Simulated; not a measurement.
## Run report: SnCl2, geometry relaxation (part 1 of 2)

SnCl2 (6 atoms in the cell), computed with DFT PBE, scalar-relativistic, plane waves, PAW, no spin polarisation.

The structure was made by swapping elements on the sites of another compound; it need not be a known phase. It belongs to a series of runs on one base structure; here: cubic Laves (C15) type (Fd-3m, No. 227).

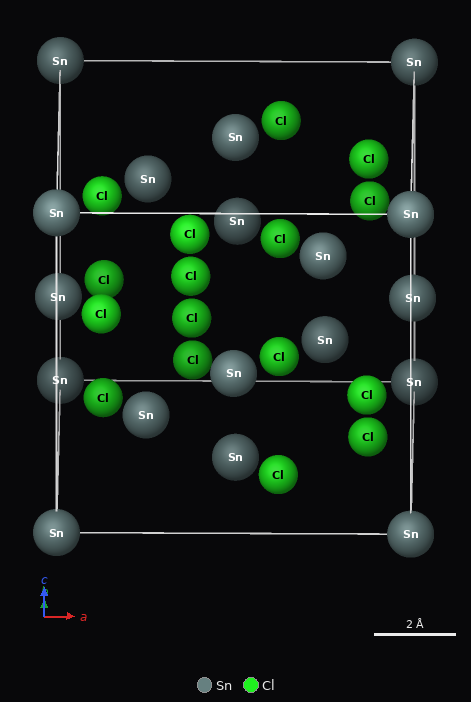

Fig. 1: The starting structure (ball-and-stick view of the cell 4 times as large as that of the calculation, set on its symmetry axes, seen at an oblique angle).

Summary:

- outcome: converged
- space group (tolerance 0.01 Å): Fd-3m (227)
- electrons treated: 56
- free energy: −16365.3983 eV
- Fermi energy: 5.936 eV
- gap on the k-point mesh: none (metallic)
- pressure: −0.01 GPa
- final volume: 152.80 Å³
- largest force (length of the vector) at the end: under 0.001 eV/Å
- final cell: a = 6.001 Å, b = 6.001 Å, c = 6.001 Å, α = 60.00°, β = 60.00°, γ = 60.00°
- hardware: 1 thread of Arm Neoverse V2, 24 GiB of memory available, shared host
- wall time: 49 s
- peak memory: 0.47 GiB

Input file:
```yaml
crystal:
  lattice:
    - [0.0, 4.3735424798, 4.3735424798]
    - [4.3735424798, 0.0, 4.3735424798]
    - [4.3735424798, 4.3735424798, 0.0]
  atoms:
    - { symbol: Sn, position: [0.0, 0.0, 0.0] }
    - { symbol: Sn, position: [0.25, 0.25, 0.25] }
    - { symbol: Cl, position: [0.625, 0.625, 0.625] }
    - { symbol: Cl, position: [0.125, 0.625, 0.625] }
    - { symbol: Cl, position: [0.625, 0.625, 0.125] }
    - { symbol: Cl, position: [0.625, 0.125, 0.625] }
basis:
  ecutwfc: 420
kpoints:
  mp_grid: { grid: [8, 8, 8] }
hamiltonian:
  xc: pbe
scf:
  occupations: { method: gaussian, width: 0.1 }
output:
  forces: true
  stress: true
  eigenvalues: true
relax:
  adjacent_minimum: "off"
  f_tol: 0.01
  max_steps: 80
  cell: { stress_tol: 0.05 }
```

Launched with:
```bash
dft run input.yaml --threads 1 --pin off --max-ram 2560MiB --backend cpu --events-out ev --progress --plain --runs-dir out
```

What the program printed:
```
Engine: dft, aarch64-unknown-linux-gnu
Pseudopotentials: kind: paw
Pseudopotential: Sn, paw, valence charge 14, recommended cutoff 420 eV (normal), Sn.paw
Pseudopotential: Cl, paw, valence charge 7, recommended cutoff 420 eV (normal), Cl.paw
Functional definition: PBE
  parameter kappa = 0.804
  parameter beta = 0.06672455060314922
  exchange = pbe_x(kappa = kappa, mu = beta*pi^2/3)
  correlation = pbe_c(beta = beta)
Crystal: 6 atoms, lattice volume = 167.313 Å³
Basis set: ecut = 420 eV, 3287 PW (Γ), exchange–correlation on 90×90×90 points (8 copies of the dense FFT grid, shifted against one another)
Bands: 34, of which v1, the nominal top of the filled ones, is band 28 counted from 1 (27 counted from 0)
Symmetry: 48 space group operations
Space group: Fd-3m (ITA 227), of the structure as read, at distance tolerance 5.5e-5 Å
k-points: 29 of 512
Non-local potential: Sn, projectors of the file, l = 0: 2, l = 1: 2, l = 2: 2, l = 3: 2
Non-local potential: Cl, projectors of the file, l = 0: 2, l = 1: 2, l = 2: 2
PAW form: soft (Blöchl's): semilocal exchange-correlation on the pseudo side does not see the compensation charge
PAW one-centre angular grid: Sn, 590 points (default); XC on 64 Gauss nodes
PAW one-centre angular grid: Cl, 110 points (default); XC on 64 Gauss nodes
Initial density: superposition of atomic densities (neutral atoms: chi_scale 0, normalization atom), corrected by the library's trained network
Initial wavefunctions: pseudopotential atomic-orbital guess
Functional: x = pbe(κ = 0.804, μ = 0.2195149727645171), c = pbe(β = 0.06672455060314922)
SCF iter   1: F=—  HF=-16365.302940 eV  |F-HF|=—  |Δ(HF+E_count)|=         —  Δρ=7.89e-3  dr2=2.32e-1  ethr=1.77e-3  ⟨swp⟩=8.3  Hψ=4462  notcnv=0
preconditioner: auto → Kerker (q_TF=auto, 2.273 Å⁻¹)  [metal: Δε(μ)=0.010 eV  Ē_g=6.775 eV  σ=0.100 eV  W_gap=0.06  n_scr=26 (ndim 8)  ℏωp=17.2 eV  f_vac=0.000  D(μ)=9.97/eV (n_scr^D=112)]
SCF iter   2: F=—  HF=-16365.282141 eV  |F-HF|=—  |Δ(HF+E_count)|=   2.08e-2  Δρ=2.06e-3  dr2=2.34e-2  ethr=4.14e-4  ⟨swp⟩=1.0  Hψ=1218  notcnv=0
SCF iter   3: F=—  HF=-16365.280464 eV  |F-HF|=—  |Δ(HF+E_count)|=   1.68e-3  Δρ=6.21e-4  dr2=4.14e-4  ethr=4.19e-5  ⟨swp⟩=1.0  Hψ=966  notcnv=0
SCF iter   4: F=—  HF=-16365.280586 eV  |F-HF|=—  |Δ(HF+E_count)|=   1.22e-4  Δρ=1.49e-4  dr2=8.66e-5  ethr=7.40e-7  ⟨swp⟩=2.3  Hψ=1647  notcnv=0
SCF iter   5: F=—  HF=-16365.280638 eV  |F-HF|=—  |Δ(HF+E_count)|=   5.21e-5  Δρ=5.81e-5  dr2=5.36e-6  ethr=1.55e-7  ⟨swp⟩=2.1  Hψ=1438  notcnv=0
SCF iter   6: F=—  HF=-16365.280641 eV  |F-HF|=—  |Δ(HF+E_count)|=   2.65e-6  Δρ=3.99e-5  dr2=6.80e-6  ethr=9.57e-9  ⟨swp⟩=2.0  Hψ=1789  notcnv=0
SCF iter   7: F=-16365.280640 eV  HF=-16365.280640 eV  |F-HF|=1.56e-8  |Δ(HF+E_count)|=   6.21e-7  Δρ=3.76e-6  dr2=3.09e-8  ethr=1.79e-10  ⟨swp⟩=6.5  Hψ=4578  notcnv=0
SCF 1 converged in 7 iterations: F = -16365.280640 eV  dr2 = 3.09e-8
  greatest PAW one-centre occupation: 0.992 electrons in one spin orbital (limit 2), on the Sn atom at site 1 (counted from 0), in its partial waves of l = 2
relax step   1: F+E_penalty+E_count = -16365.28063988 eV  Δ(F+E_penalty+E_count) = +0.000e0 eV  max|allowed force component| = 3.469e-18 eV/Å  Δτ_max = 0.0000 Å  P = -2.374 GPa  Ω = 167.313 Å³  (7 SCF iters, dr2 threshold 1.00e-7 eV, accepted)
Crystal: 6 atoms, lattice volume = 157.527 Å³
Basis set: ecut = 420 eV, 3119 PW (Γ), exchange–correlation on 90×90×90 points (8 copies of the dense FFT grid, shifted against one another)
Initial density: handed on by an earlier stage of this run
Initial wavefunctions: those handed on with the density
iter 1 solved again at ethr=9.31e-4 eV; its pass at ethr=3.10e-3 eV (dr2=5.21e-1 eV) is discarded
SCF iter   1: F=—  HF=-16365.429469 eV  |F-HF|=—  |Δ(HF+E_count)|=         —  Δρ=9.70e-3  dr2=5.22e-1  ethr=9.31e-4  ⟨swp⟩=1.0  Hψ=5077  notcnv=0
preconditioner: auto → Kerker (q_TF=auto, 2.296 Å⁻¹)  [metal: Δε(μ)=0.007 eV  Ē_g=6.906 eV  σ=0.100 eV  W_gap=0.04  n_scr=26 (ndim 8)  ℏωp=17.8 eV  f_vac=0.000  D(μ)=13.01/eV (n_scr^D=168)]
SCF iter   2: F=—  HF=-16365.392414 eV  |F-HF|=—  |Δ(HF+E_count)|=   3.71e-2  Δρ=3.38e-3  dr2=8.18e-2  ethr=9.31e-4  ⟨swp⟩=1.0  Hψ=986  notcnv=0
SCF iter   3: F=—  HF=-16365.385157 eV  |F-HF|=—  |Δ(HF+E_count)|=   7.26e-3  Δρ=1.49e-3  dr2=4.32e-3  ethr=1.46e-4  ⟨swp⟩=1.0  Hψ=986  notcnv=0
SCF iter   4: F=—  HF=-16365.384511 eV  |F-HF|=—  |Δ(HF+E_count)|=   6.46e-4  Δρ=2.12e-4  dr2=9.18e-5  ethr=7.71e-6  ⟨swp⟩=2.3  Hψ=1450  notcnv=0
SCF iter   5: F=—  HF=-16365.384592 eV  |F-HF|=—  |Δ(HF+E_count)|=   8.08e-5  Δρ=8.22e-5  dr2=3.25e-5  ethr=1.64e-7  ⟨swp⟩=2.4  Hψ=1767  notcnv=0
SCF iter   6: F=—  HF=-16365.384591 eV  |F-HF|=—  |Δ(HF+E_count)|=   8.64e-7  Δρ=2.13e-5  dr2=1.87e-6  ethr=5.81e-8  ⟨swp⟩=1.0  Hψ=986  notcnv=0
SCF iter   7: F=-16365.384591 eV  HF=-16365.384591 eV  |F-HF|=1.09e-8  |Δ(HF+E_count)|=   4.57e-8  Δρ=5.12e-6  dr2=4.48e-8  ethr=1.07e-9  ⟨swp⟩=6.1  Hψ=4064  notcnv=0
SCF 2 converged in 7 iterations: F = -16365.384591 eV  dr2 = 4.48e-8
relax step   2: F+E_penalty+E_count = -16365.38459095 eV  Δ(F+E_penalty+E_count) = -1.040e-1 eV  max|allowed force component| = 1.205e-17 eV/Å  Δτ_max = 0.0000 Å  P = -0.923 GPa  Ω = 157.527 Å³  energy of the carried Pulay correction = +5.701e-4 eV  (7 SCF iters, dr2 threshold 6.00e-7 eV, accepted)
Crystal: 6 atoms, lattice volume = 151.883 Å³
Basis set: ecut = 420 eV, 2975 PW (Γ), exchange–correlation on 90×90×90 points (8 copies of the dense FFT grid, shifted against one another)
iter 1 solved again at ethr=3.65e-4 eV; its pass at ethr=3.10e-3 eV (dr2=2.05e-1 eV) is discarded
SCF iter   1: F=—  HF=-16365.416391 eV  |F-HF|=—  |Δ(HF+E_count)|=         —  Δρ=6.22e-3  dr2=2.05e-1  ethr=3.65e-4  ⟨swp⟩=1.0  Hψ=5002  notcnv=0
preconditioner: auto → Kerker (q_TF=auto, 2.310 Å⁻¹)  [metal: Δε(μ)=0.006 eV  Ē_g=7.111 eV  σ=0.100 eV  W_gap=0.03  n_scr=26 (ndim 8)  ℏωp=18.1 eV  f_vac=0.000  D(μ)=12.39/eV (n_scr^D=136)]
SCF iter   2: F=—  HF=-16365.401876 eV  |F-HF|=—  |Δ(HF+E_count)|=   1.45e-2  Δρ=2.23e-3  dr2=3.41e-2  ethr=3.65e-4  ⟨swp⟩=1.0  Hψ=986  notcnv=0
SCF iter   3: F=—  HF=-16365.398795 eV  |F-HF|=—  |Δ(HF+E_count)|=   3.08e-3  Δρ=9.44e-4  dr2=1.87e-3  ethr=6.09e-5  ⟨swp⟩=1.0  Hψ=986  notcnv=0
SCF iter   4: F=—  HF=-16365.398517 eV  |F-HF|=—  |Δ(HF+E_count)|=   2.78e-4  Δρ=1.23e-4  dr2=2.27e-5  ethr=3.34e-6  ⟨swp⟩=2.3  Hψ=1462  notcnv=0
SCF iter   5: F=—  HF=-16365.398587 eV  |F-HF|=—  |Δ(HF+E_count)|=   7.04e-5  Δρ=3.41e-5  dr2=3.87e-6  ethr=4.05e-8  ⟨swp⟩=2.6  Hψ=1732  notcnv=0
SCF iter   6: F=-16365.398588 eV  HF=-16365.398588 eV  |F-HF|=4.91e-9  |Δ(HF+E_count)|=   2.15e-7  Δρ=8.95e-6  dr2=1.61e-7  ethr=1.07e-9  ⟨swp⟩=4.5  Hψ=4580  notcnv=0
SCF 3 converged in 6 iterations: F = -16365.398588 eV  dr2 = 1.61e-7
relax step   3: F+E_penalty+E_count = -16365.39858754 eV  Δ(F+E_penalty+E_count) = -1.400e-2 eV  max|allowed force component| = 1.369e-17 eV/Å  Δτ_max = 0.0000 Å  P = +0.186 GPa  Ω = 151.883 Å³  energy of the carried Pulay correction = +9.149e-4 eV  (6 SCF iters, dr2 threshold 6.00e-7 eV, accepted)
Crystal: 6 atoms, lattice volume = 152.801 Å³
iter 1 solved again at ethr=1.18e-5 eV; its pass at ethr=3.10e-3 eV (dr2=6.62e-3 eV) is discarded
SCF iter   1: F=—  HF=-16365.399467 eV  |F-HF|=—  |Δ(HF+E_count)|=         —  Δρ=1.07e-3  dr2=6.16e-3  ethr=1.18e-5  ⟨swp⟩=1.0  Hψ=4002  notcnv=0
preconditioner: auto → Kerker (q_TF=auto, 2.308 Å⁻¹)  [metal: Δε(μ)=0.021 eV  Ē_g=13.201 eV  σ=0.100 eV  W_gap=0.12  n_scr=26 (ndim 8)  ℏωp=22.5 eV  f_vac=0.000  D(μ)=11.36/eV (n_scr^D=136)]
SCF iter   2: F=—  HF=-16365.399060 eV  |F-HF|=—  |Δ(HF+E_count)|=   4.07e-4  Δρ=3.90e-4  dr2=1.05e-3  ethr=1.10e-5  ⟨swp⟩=1.0  Hψ=986  notcnv=0
SCF iter   3: F=—  HF=-16365.398980 eV  |F-HF|=—  |Δ(HF+E_count)|=   7.97e-5  Δρ=1.62e-4  dr2=5.66e-5  ethr=1.87e-6  ⟨swp⟩=1.0  Hψ=986  notcnv=0
SCF iter   4: F=—  HF=-16365.399029 eV  |F-HF|=—  |Δ(HF+E_count)|=   4.91e-5  Δρ=2.48e-5  dr2=5.82e-7  ethr=1.01e-7  ⟨swp⟩=2.4  Hψ=1609  notcnv=0
SCF iter   5: F=—  HF=-16365.399029 eV  |F-HF|=—  |Δ(HF+E_count)|=   5.84e-8  Δρ=1.01e-5  dr2=1.81e-7  ethr=1.04e-9  ⟨swp⟩=2.0  Hψ=1642  notcnv=0
SCF iter   6: F=-16365.399029 eV  HF=-16365.399029 eV  |F-HF|=1.22e-8  |Δ(HF+E_count)|=   5.01e-8  Δρ=3.92e-6  dr2=4.51e-8  ethr=1.55e-10  ⟨swp⟩=5.3  Hψ=3657  notcnv=0
SCF 4 converged in 6 iterations: F = -16365.399029 eV  dr2 = 4.51e-8
relax step   4: F+E_penalty+E_count = -16365.39902928 eV  Δ(F+E_penalty+E_count) = -4.417e-4 eV  max|allowed force component| = 9.926e-18 eV/Å  Δτ_max = 0.0000 Å  P = -0.011 GPa  Ω = 152.801 Å³  energy of the carried Pulay correction = +8.580e-4 eV  (6 SCF iters, dr2 threshold 8.66e-8 eV, accepted)
Initial wavefunctions: pseudopotential atomic-orbital guess (no wavefunctions were taken with the density)
iter 1 solved again at ethr=6.53e-8 eV; its pass at ethr=3.10e-3 eV (dr2=3.66e-5 eV) is discarded
SCF iter   1: F=—  HF=-16365.398192 eV  |F-HF|=—  |Δ(HF+E_count)|=         —  Δρ=5.33e-5  dr2=6.60e-7  ethr=6.53e-8  ⟨swp⟩=4.4  Hψ=7669  notcnv=0
preconditioner: auto → Kerker (q_TF=auto, 2.308 Å⁻¹)  [metal: Δε(μ)=0.020 eV  Ē_g=13.200 eV  σ=0.100 eV  W_gap=0.11  n_scr=26 (ndim 8)  ℏωp=22.5 eV  f_vac=0.000  D(μ)=11.62/eV (n_scr^D=136)]
SCF iter   2: F=—  HF=-16365.398256 eV  |F-HF|=—  |Δ(HF+E_count)|=   6.46e-5  Δρ=2.69e-5  dr2=1.97e-7  ethr=1.18e-9  ⟨swp⟩=2.0  Hψ=1622  notcnv=0
SCF iter   3: F=—  HF=-16365.398257 eV  |F-HF|=—  |Δ(HF+E_count)|=   4.61e-7  Δρ=5.56e-6  dr2=2.50e-8  ethr=3.51e-10  ⟨swp⟩=2.0  Hψ=1699  notcnv=0
SCF iter   4: F=—  HF=-16365.398257 eV  |F-HF|=—  |Δ(HF+E_count)|=   1.06e-8  Δρ=7.80e-7  dr2=8.14e-10  ethr=4.47e-11  ⟨swp⟩=2.3  Hψ=1748  notcnv=0
SCF iter   5: F=—  HF=-16365.398257 eV  |F-HF|=—  |Δ(HF+E_count)|=  2.66e-10  Δρ=2.64e-7  dr2=1.91e-10  ethr=1.45e-12  ⟨swp⟩=2.5  Hψ=1551  notcnv=0
SCF iter   6: F=-16365.398257 eV  HF=-16365.398257 eV  |F-HF|=3.64e-12  |Δ(HF+E_count)|=  2.91e-11  Δρ=6.30e-8  dr2=5.30e-12  ethr=1.00e-12  ⟨swp⟩=4.1  Hψ=3221  notcnv=0
SCF 5 converged in 6 iterations: F = -16365.398257 eV  dr2 = 5.30e-12
relax step   5: F+E_penalty+E_count = -16365.39825670 eV  Δ(F+E_penalty+E_count) = +7.726e-4 eV  max|allowed force component| = 1.378e-17 eV/Å  Δτ_max = 0.0000 Å  P = -0.013 GPa  Ω = 152.801 Å³  stress off target by 1.30e-2 GPa  SCF on the basis re-selected at this cell (its energy is not comparable with the rows above)  (6 SCF iters)
```

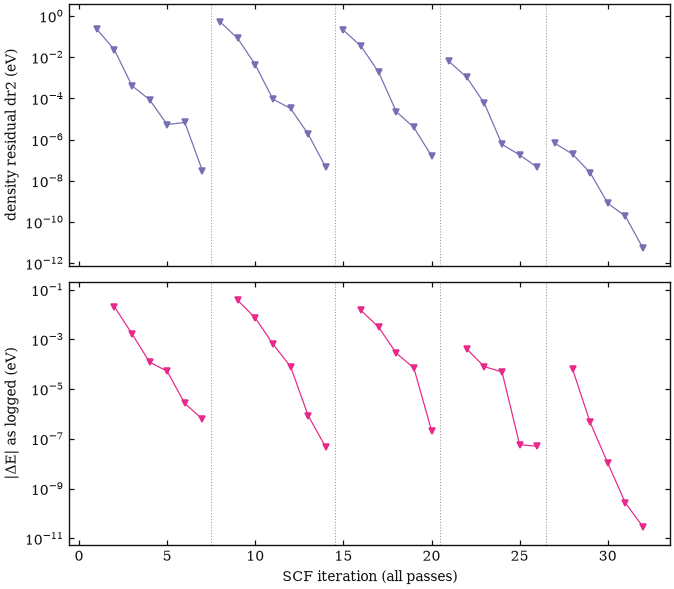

Fig. 2: Convergence of the self-consistent field: density residual dr2 and size of the energy change against the SCF iteration. The dotted lines part the SCF passes of the relaxation: geometry steps, rejected trials and re-solves on a re-selected basis. The 5 passes take 6 to 7 iterations each, 32 in all.
